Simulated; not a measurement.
# Geometry relaxation of SiO2 (part 2 of 2)

The same run, continued: SiO2 (Cmc2₁, 6 atoms in the cell); DFT PBE, scalar-relativistic, plane waves, PAW, no spin polarisation; cutoff 420 eV, 8×8×6 k-mesh, Gaussian smearing of 0.02 eV. The structure was made by a generator, so it may or may not be a known phase.

```
basis re-selected at this cell: Δ(F+E_penalty+E_count) = -3.498e-5 eV, ΔP = +0.001 GPa vs the last step (what re-selecting the basis moved, of the pressure what is left beyond the Pulay correction that the steps carried, after the strain that the cell walked since its last selection, with what the two solves' SCF thresholds leave and, on support functions, any second-order correction that the steps lacked; it is no measure of the basis error at this ecutwfc). This SCF's stress stands 2.15e-2 GPa from its target on what of the cell is left free (relax.cell.stress_tol is 5.00e-2 GPa) and its largest allowed force component is 1.16e-3 eV/Å (relax.f_tol is 1.00e-2 eV/Å): within both
SCF converged after 8 iterations
Free energy (F): -3542.779162 eV
Harris-Foulkes:  -3542.779162 eV  (|F-HF|=0.00e0)
Internal energy: -3542.779162 eV  (E = F + TS)
E sigma→0 (E₀):  -3542.779162 eV
Fermi energy:    11.433175 eV
--- Per-component energies (eV) ---
  E_band       = 58.348606
  E_kinetic    = 806.247118
  E_local      = -1263.815921  (includes V_loc(G=0)·N_el)
  E_nonlocal   = 235.072194
  E_hartree    = 454.004380
  E_xc         = -409.590023
  E_vxc        = -476.543021  (∫ρ·V_xc dr)
  E_paw        = -1659.913975  (= ΣΔE_a)
  E_vpaw       = -150.630460  (= ΣTr[D̂ρ^β])
  E_aug_tail   = 0.009935  (compensation charges beyond the density's cutoff)
  E_ewald      = -1704.792870
  E_smearing   = -0.000000  (= −TS)
  E_closure    = 0.000000  (closes the sum)
  Σ components = -3542.779162   (vs F -3542.779162, Δ=0.00e0)
--- Forces (eV/Å), atoms counted from 1 ---
  atom   1  Si     0.00000000    -0.00051302    -0.00105906
  atom   2  Si     0.00000000     0.00051302    -0.00105906
  atom   3  O     -0.00003275    -0.00115862     0.00052943
  atom   4  O      0.00003275     0.00115862     0.00052943
  atom   5  O     -0.00003275     0.00115862     0.00052943
  atom   6  O      0.00003275    -0.00115862     0.00052943
  max |Σ_I F_I| component: 3.87e-7 eV/Å
--- Stress (GPa, compression-positive) ---
        0.021522       0.000000       0.000000
        0.000000       0.009420       0.000000
        0.000000       0.000000       0.012291
  P = ⅓ Tr σ = 0.0144 GPa (0.144 kbar)
--- Band table (eV; the first three rows and the last of 84) ---
  k-point 0: bands = ["-12.0093", "-9.3786", "-7.2960", "-7.0948", "-0.4433", "2.1011", "3.5341", "4.1068", "4.1731", "5.8900", "6.1742", "7.1623", "8.5402", "8.6101", "9.4063", "9.8058", "12.3200", "13.3592", "15.2319", "16.4042", "19.1508", "22.5023"]
  k-point 1: bands = ["-11.8789", "-9.6316", "-7.2750", "-7.1001", "-0.0337", "2.1157", "3.5727", "3.7643", "3.8600", "6.3559", "6.5355", "6.8638", "8.2155", "8.4612", "9.4780", "9.7782", "12.6235", "13.1881", "15.3084", "16.5940", "19.3768", "22.6756"]
  k-point 2: bands = ["-11.5007", "-10.2351", "-7.2226", "-7.1208", "0.9365", "2.0979", "3.3218", "3.3941", "3.7609", "5.7104", "7.0534", "7.0943", "8.0009", "8.2783", "9.6305", "9.7357", "12.8186", "12.9082", "15.8161", "16.8146", "19.8373", "21.6566"]
  k-point 83: bands = ["-9.2978", "-9.2978", "-8.4326", "-8.4326", "-1.0141", "-1.0141", "2.6071", "2.6071", "5.5952", "5.5952", "6.8559", "6.8559", "8.3640", "8.3640", "10.3324", "10.3324", "14.9607", "14.9607", "18.3527", "18.3527", "21.3402", "21.3402"]
--- Relaxed structure (3 steps of the walk, 3 accepted, 1 SCFs on fresh bases) ---
  F+E_penalty+E_count = -3542.77916160 eV   max|allowed force component| = 1.159e-3 eV/Å   (the final SCF, on the basis selected at the relaxed cell)
  cell:  # Å, volume = 49.9246 Å³
    - [2.303589568413375, -2.4657809961755928, 0.0]
    - [2.303589568413375, 2.4657809961755928, 0.0]
    - [0.0, 0.0, 4.394657627484767]
  atoms:
    - { symbol: Si, position: [0.32741241497902984, 0.6725875850209702, 0.2112906230320804] }
    - { symbol: Si, position: [0.6725875850209702, 0.32741241497902984, 0.7112906230320803] }
    - { symbol: O, position: [0.15048154841337913, 0.3734577482199837, 0.8944128034839598] }
    - { symbol: O, position: [0.849518451586621, 0.6265422517800163, 0.39441280348395985] }
    - { symbol: O, position: [0.3734577482199837, 0.15048154841337913, 0.39441280348395985] }
    - { symbol: O, position: [0.6265422517800163, 0.849518451586621, 0.8944128034839598] }
```

Trajectory as extended XYZ (Å, eV, eV/Å), 4 frames, from step=1 to step=4
```
6
Lattice="2.3037 -2.4657 0.0000 2.3037 2.4657 0.0000 0.0000 0.0000 4.3941" Properties=species:S:1:pos:R:3:forces:R:3 step=1 energy=-3542.77916 pressure_GPa=0.04
Si    2.3037    0.8510    0.9285    0.0000   0.0010  -0.0024
Si    2.3037   -0.8510    3.1255    0.0000  -0.0010  -0.0024
O     1.2069    0.5499    3.9301    0.0046  -0.0024   0.0012
O     3.4005   -0.5499    1.7331   -0.0046   0.0024   0.0012
O     1.2069   -0.5499    1.7331    0.0046   0.0024   0.0012
O     3.4005    0.5499    3.9301   -0.0046  -0.0024   0.0012
6
Lattice="2.3034 -2.4659 0.0000 2.3034 2.4659 0.0000 0.0000 0.0000 4.3948" Properties=species:S:1:pos:R:3:forces:R:3 step=2 energy=-3542.77913 pressure_GPa=0.02
Si    2.3034    0.8511    0.9286    0.0000  -0.0008  -0.0008
Si    2.3034   -0.8511    3.1260    0.0000   0.0008  -0.0008
O     1.2069    0.5499    3.9308   -0.0019  -0.0016   0.0004
O     3.4000   -0.5499    1.7334    0.0019   0.0016   0.0004
O     1.2069   -0.5499    1.7334   -0.0019   0.0016   0.0004
O     3.4000    0.5499    3.9308    0.0019  -0.0016   0.0004
6
Lattice="2.3036 -2.4658 0.0000 2.3036 2.4658 0.0000 0.0000 0.0000 4.3947" Properties=species:S:1:pos:R:3:forces:R:3 step=3 energy=-3542.77913 pressure_GPa=0.01
Si    2.3036    0.8511    0.9285    0.0000  -0.0005  -0.0011
Si    2.3036   -0.8511    3.1259    0.0000   0.0005  -0.0011
O     1.2069    0.5498    3.9306    0.0000  -0.0012   0.0005
O     3.4002   -0.5498    1.7333    0.0000   0.0012   0.0005
O     1.2069   -0.5498    1.7333    0.0000   0.0012   0.0005
O     3.4002    0.5498    3.9306    0.0000  -0.0012   0.0005
6
Lattice="2.3036 -2.4658 0.0000 2.3036 2.4658 0.0000 0.0000 0.0000 4.3947" Properties=species:S:1:pos:R:3:forces:R:3 step=4 energy=-3542.77916 pressure_GPa=0.01
Si    2.3036    0.8511    0.9285    0.0000  -0.0005  -0.0011
Si    2.3036   -0.8511    3.1259    0.0000   0.0005  -0.0011
O     1.2069    0.5498    3.9306    0.0000  -0.0012   0.0005
O     3.4002   -0.5498    1.7333    0.0000   0.0012   0.0005
O     1.2069   -0.5498    1.7333    0.0000   0.0012   0.0005
O     3.4002    0.5498    3.9306    0.0000  -0.0012   0.0005
```

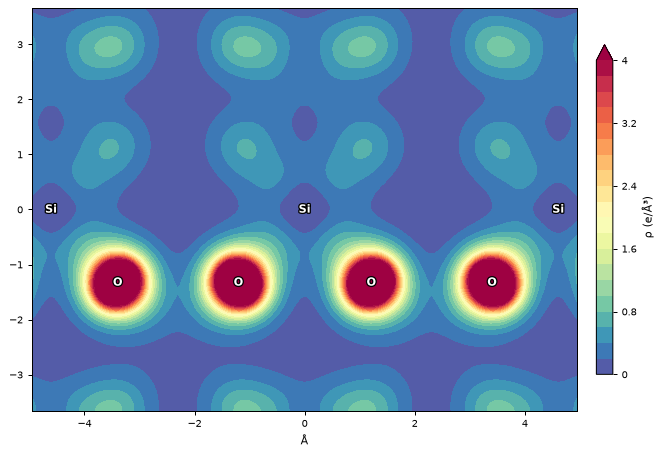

Figure 1. Valence charge density (pseudo) on the (011̄) plane of the conventional cell. The section cuts through Si and O sites. Si–O (1.80 Å): the density is about 0.87 e/Å³ at the midpoint. Away from the nuclei the density in this plane falls to 0.03 e/Å³ at its lowest. In a PAW calculation such maps are meaningful between the atoms, not at the nuclei.

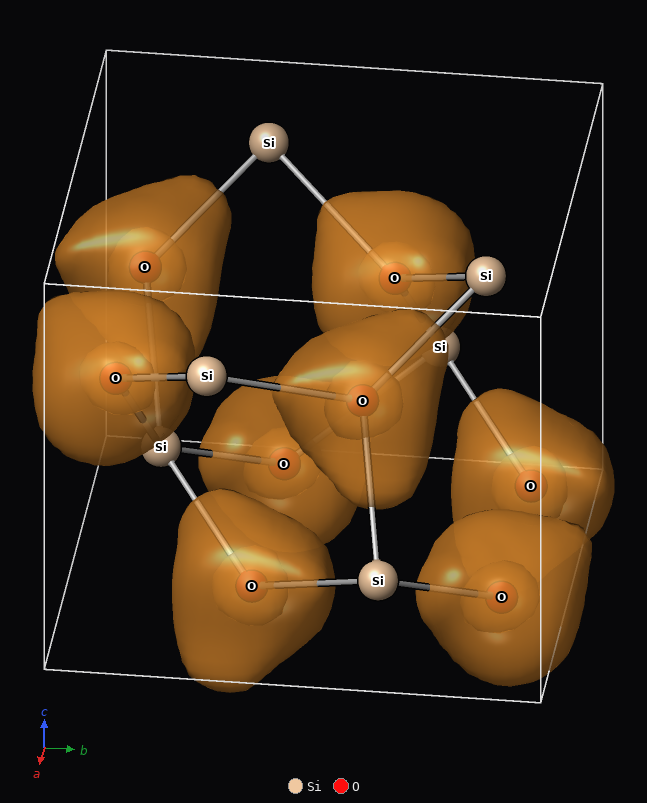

Figure 2. Isosurface of the electron localisation function at 0.7 (orange), seen at an oblique angle. Only the valence region is drawn (cores and ρ < 0.01 e/Å³ removed). Sticks mark near contacts. The outline is the cell set on symmetry axes. Along the contacts the grid gives the following. Si–O (1.80 Å): the ELF peaks at about 0.85 between the atoms, which marks a shared but strongly polarised pair. Si–O (1.95 Å): the ELF peaks at about 0.85 between the atoms (a polar covalent bond).

This output came from the following input.

Input
```yaml
crystal:
  lattice:
    - [2.3037286126, -2.4656691803, 0.0]
    - [2.3037286126, 2.4656691803, 0.0]
    - [0.0, 0.0, 4.394109431]
  atoms:
    - { symbol: Si, position: [0.3274316988, 0.6725683012, 0.211298397] }
    - { symbol: Si, position: [0.6725683012, 0.3274316988, 0.711298397] }
    - { symbol: O, position: [0.1504442395, 0.3734631219, 0.8944089165] }
    - { symbol: O, position: [0.8495557605, 0.6265368781, 0.3944089165] }
    - { symbol: O, position: [0.3734631219, 0.1504442395, 0.3944089165] }
    - { symbol: O, position: [0.6265368781, 0.8495557605, 0.8944089165] }
basis:
  ecutwfc: 420
kpoints:
  mp_grid: { grid: [8, 8, 6] }
hamiltonian:
  xc: pbe
scf:
  occupations: { method: gaussian, width: 0.02 }
output:
  forces: true
  stress: true
  eigenvalues: true
  write_density: true
  write_potential: true
  elf: true
  volumetric_format: npy
relax:
  adjacent_minimum: "off"
  f_tol: 0.01
  max_steps: 80
  cell: { stress_tol: 0.05 }
```

Run as:
```bash
dft run input.yaml --threads 1 --pin off --max-ram 2560MiB --backend cpu --events-out ev --progress --plain --runs-dir out
```

Key numbers

```csv
quantity,value
outcome,converged
space group (tolerance 0.01 Å),Cmc2₁ (36)
electrons treated,32
free energy,−3542.7792 eV
Fermi energy,11.433 eV
gap on the k-point mesh,1.77 eV
pressure,0.01 GPa
final volume,49.92 Å³
largest force (length of the vector) at the end,0.001 eV/Å
final cell,"a = 3.374 Å, b = 3.374 Å, c = 4.395 Å, α = 90.00°, β = 90.00°, γ = 93.90°"
hardware,"1 thread of AMD EPYC (Zen 3), 32 GiB of memory available, shared host"
wall time,36 s
peak memory,0.45 GiB
```
